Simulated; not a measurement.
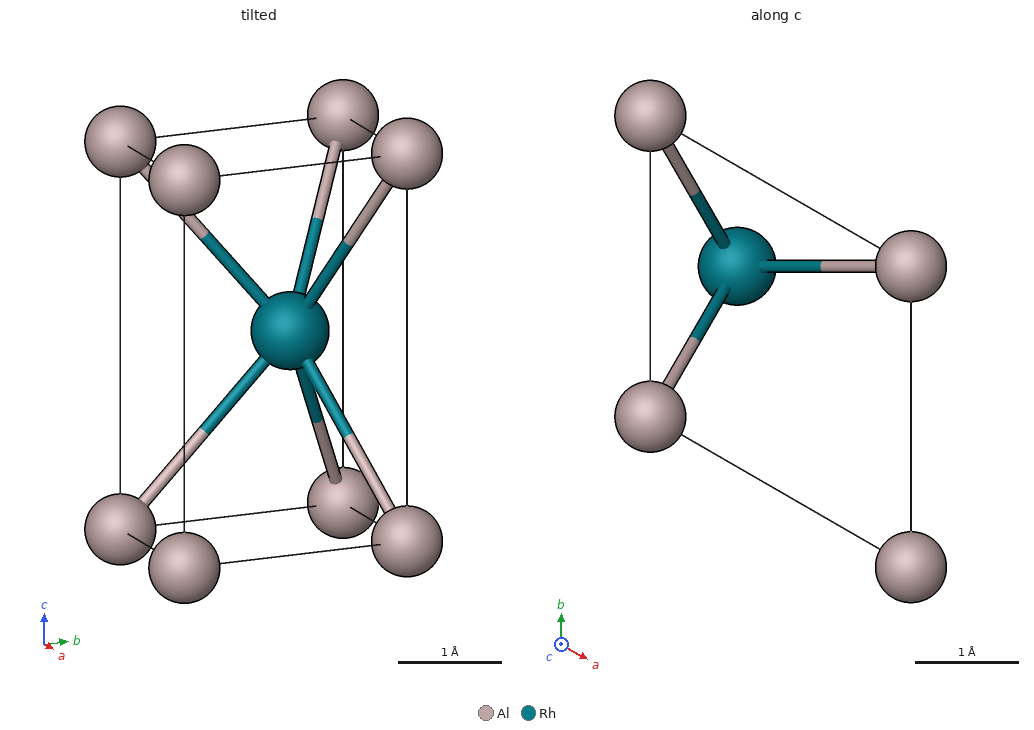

Structure drawing (ball-and-stick), viewed slightly off an axis and along the c axis. Atoms at the boundary of the conventional unit cell (the box) are drawn once for each face, edge or corner they touch. Cell: a = 2.94 Å, b = 2.94 Å, c = 3.82 Å, α = 90.00°, β = 90.00°, γ = 120.00°.

The model was built from a structure type filled with these elements by a generator (whether the compound takes this form wasn't checked). Earlier steps of the study may have refined or changed the cell and positions. A calculation with the program used it as input.

**What can be read from this drawing?**

Formula: AlRh. Its lattice is primitive hexagonal, its space group P-6m2 (No. 187). This arrangement goes by the name tungsten carbide (WC) type. It has 2 atoms to the cell (1 Al, 1 Rh). The neighbours of Al are six Rh in a distorted trigonal prismatic arrangement at about 2.6 Å. Rh sits among six Al in a distorted trigonal prismatic arrangement at about 2.6 Å. Some metal-metal contacts may not be counted. The bonds build a three-dimensional framework.

Run with DFT PBE, scalar-relativistic, plane waves, PAW and these settings: a kinetic-energy cutoff of 420 eV, the zone sampled with 24×24×14 points, Gaussian smearing of 0.1 eV, no spin polarisation.

**Classify it as metallic or gapped, with the value.**

No gap: in this calculation bands cross the Fermi level.

**Give the Bader charge of each element.**

Al +1.75 e; Rh -1.75 e.

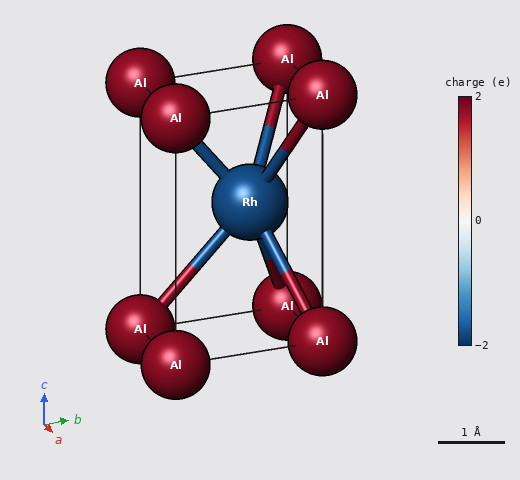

The atoms coloured by those charges. The run's cell of 2 atoms is drawn.

**Is this an equilibrium geometry for the method given?**

Yes. All forces vanish to within 0.01 eV/Å. The pressure is 0.0 GPa, close to zero.

Timing: the PBE single point behind this (2 atoms in its input) needed 64 s on one thread of Intel Xeon Platinum 8259CL (Skylake/Cascade Lake), with a peak memory of 0.57 GiB. Command: `dft run input.yaml --threads 1 --pin off --max-ram 2560MiB --backend cpu --events-out ev --progress --plain --runs-dir out`. The host was shared, and the program was a development build.
